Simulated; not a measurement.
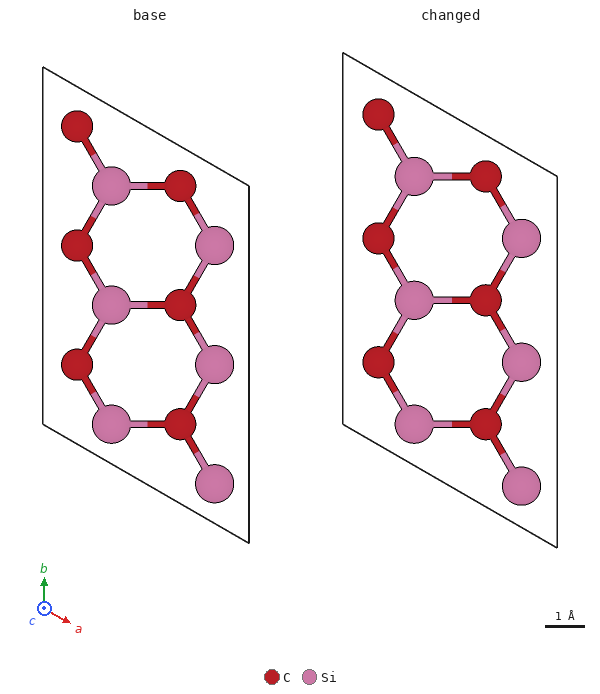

Left: a slab of composition SiC. Right: the same structure after one change, at the same scale. A ball-and-stick model of the 2 × 3 repeat of the cell, outlined in the plane, without the vacuum, seen along the c axis.

These are results of DFT PBE+D3(BJ), scalar-relativistic, plane waves, PAW, not measurements. (plane-wave cutoff 420 eV; k-point mesh 9 × 9 × 1; occupations gaussian; smearing width 0.02 eV; no spin polarisation)

> Which change leads from the left to the right?

The sheet is strained in its plane (biaxially) by +4.0 %. The atoms are relaxed.

> How do the computed properties respond?

The energy rises by 82.7 meV per atom. In the plane the drawn cell goes a 6.182 → 6.430 Å (+4.0 %), b 9.274 → 9.645 Å (+4.0 %). The atoms keep their places relative to the cell and the layer's centre (all moves are under 0.005 Å). Near-neighbour distances before and after: C–Si 1.785 → 1.856 Å. The space group stays P-6m2 (No. 187).

Wall time of the runs with 2 atoms in the input, where recorded: PBE+D3(BJ) relaxation, 7.4 s; PBE+D3(BJ) cell relaxation, 9.1 s. They ran on one thread (processor not recorded). Each time covers all that its run computed. The program was a development build.
